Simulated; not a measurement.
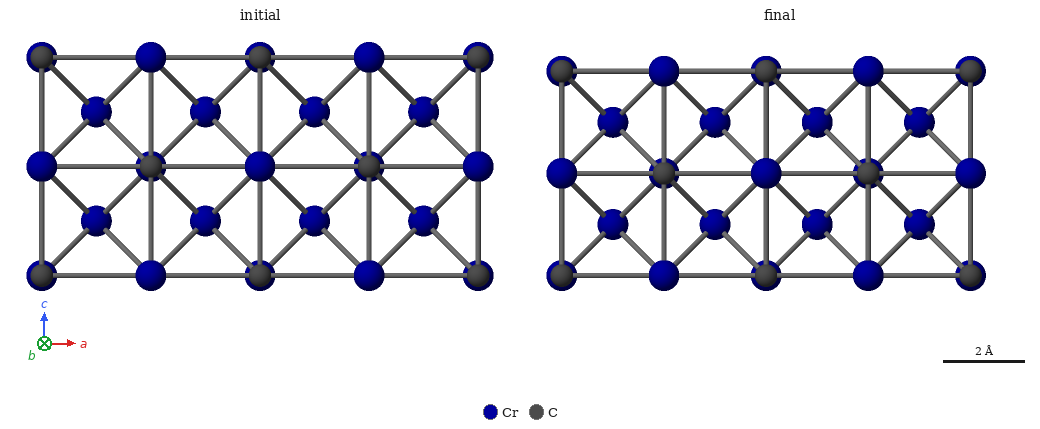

The structure of crystalline Cr2C (a generated structure, set up in F-43m) (coarse preliminary run) before (left) and after (right) a relaxation, at one scale.

Style: ball-and-stick. Shown: the conventional cell (4 times the calculation's cell), repeated 2 × 1 × 1 with one cell outlined, along the b axis. Lengths and directions refer to the drawn axes.

Computed with DFT PBE, scalar-relativistic, plane waves, PAW.

Input file:
```yaml
crystal:
  lattice:
    - [0.0, 2.69964322, 2.69964322]
    - [2.69964322, 0.0, 2.69964322]
    - [2.69964322, 2.69964322, 0.0]
  atoms:
    - { symbol: Cr, position: [0.5, 0.5, 0.5], spin: 3.0 }
    - { symbol: Cr, position: [0.25, 0.25, 0.25], spin: 3.0 }
    - { symbol: C, position: [0.0, 0.0, 0.0] }
basis:
  ecutwfc: 420
kpoints:
  mp_grid: { grid: [6, 6, 6] }
hamiltonian:
  xc: pbe
scf:
  occupations: { method: gaussian, width: 0.1 }
  lower_state_search: "off"
output:
  forces: true
  stress: true
  eigenvalues: true
  populations: true
magnetization:
  spin_polarized: true
relax:
  adjacent_minimum: "off"
  f_tol: 0.04
  max_steps: 70
  cell: { stress_tol: 0.4 }
```

Launched with:
```bash
dft run input.yaml --threads 1 --pin off --max-ram 2560MiB --backend cpu --events-out ev --progress --plain --runs-dir out
```

**Describe what moved and what it gained.**

Over 3 accepted moves (5 points after the start) the energy falls by 246 meV per atom. All forces vanish by symmetry, so only the cell relaxes. Pressure: −24.24 GPa at the start and −0.13 GPa at the end. The line search rejected the trial step at point 2 of the run, counted from 0. At 1 point the geometry stayed and the basis and grid were re-selected for the new cell (energy shift of 1.9 meV per atom at most each time). The atoms keep their places relative to the cell (all moves are under 0.005 Å). The drawn cell changes as follows: a = b = c 5.399 → 5.057 Å (−6.3 %); the volume changes by −17.9 %. Some distances before and after: Cr1–C3 2.700 → 2.528 Å, Cr1–Cr2 2.338 → 2.190 Å, Cr2–C3 2.338 → 2.190 Å. The space group stays F-43m (No. 216). The program noted that the starting moments weren't kept. The run may lie on a higher electronic state than the lowest, so the end point isn't shown to be the ground-state structure. Cost: 85 s on 1 thread of AMD EPYC (Zen 3), on a shared host, peak memory 0.38 GiB.
